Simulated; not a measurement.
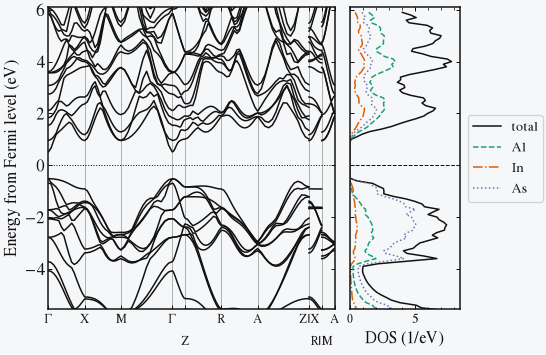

Band structure and density of states. Energies are counted from the Fermi level. The partial curves are projected on Löwdin-orthogonalised atomic shells.

System: Al₃InAs₄, space group P-4m2, 8 atoms in the cell.

```
Al In As
1.0
     4.12522    0.00000    0.00000
     0.00000    4.12522    0.00000
     0.00000    0.00000   11.69310
Al In As
3 1 4
Direct
  0.00000 0.00000 0.74083
  0.50000 0.50000 0.50000
  0.00000 0.00000 0.25917
  0.50000 0.50000 0.00000
  0.50000 0.00000 0.62038
  0.00000 0.50000 0.37962
  0.50000 0.00000 0.14072
  0.00000 0.50000 0.85928
```

Computed with an electronic-structure code: DFT PBE, scalar-relativistic, plane waves, PAW, no spin polarisation, 8×8×4 k mesh.

> What does the band structure say about the gap?

The bands leave a gap. The gap along this path is 1.03 eV and direct: both edges lie at Γ.

> Which states form the band edges?

By projected weight, the top eV of the valence band is As (80 %); the bottom eV of the conduction band is Al (50 %), As (30 %) and In (20 %).

The structure is an invented one, so it need not be a known or stable phase.

Timing: the PBE single point behind this (8 atoms in its input) took 63 s of wall time on 4 threads of Intel Xeon Platinum 8375C (Ice Lake), with a peak memory of 1.3 GiB. Command: `dft run input.yaml --threads 4 --pin off --max-ram 8192MiB --backend cpu --events-out ev --progress --plain --runs-dir out`. The host was shared, so the time is rough. The program was a development build.
